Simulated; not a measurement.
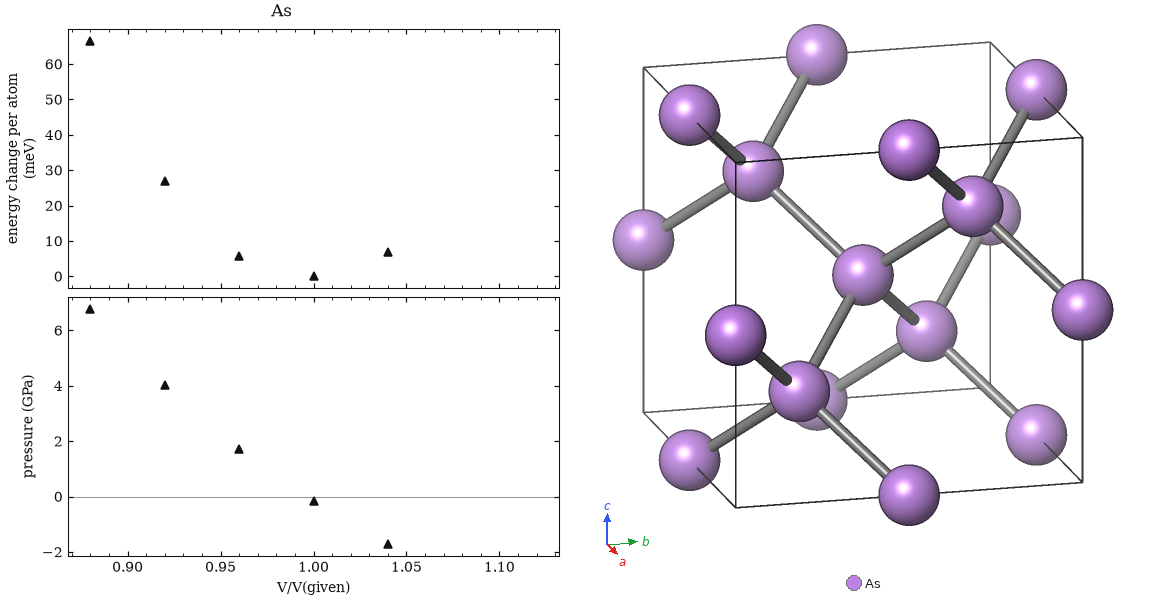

Plotted: energy change per atom and pressure against V/V(given) for As, space group Fd-3m (No. 227). The conventional cell is drawn beside the plot.

Cell as given: a = 4.359 Å, b = 4.359 Å, c = 4.359 Å, α = 60.00°, β = 60.00°, γ = 60.00°; 2 atoms.

Computed with an electronic-structure code: plane-wave DFT, scalar-relativistic PAW made under PBE with cores redone for the functional, no dispersion; the given relaxed cell is scaled uniformly, energy at zero smearing counts from the unscaled cell, pressure at the given Fermi-Dirac smearing is positive in compression. Level: revPBE, no spin polarisation.

wave cutoff 420 eV; smearing width 0.1 eV; k mesh 10×10×10.

V(given) is 29.29 Å³/atom.

The points at V/V(given) 1.08 and 1.12 are left out of the plot. What values does the calculation give there?

```csv
V/V(given),energy change per atom (meV),pressure (GPa)
1.08,24.12,-3.00
1.12,49.96,-4.05
```

Timing: 7 timed runs behind this (revPBE equation of state; inputs of 2 atoms) needed 1.2 to 1.8 s of wall time each (median 1.4 s), on 2 threads of Arm Neoverse V1. The hosts were shared with other jobs. The program was a development build.
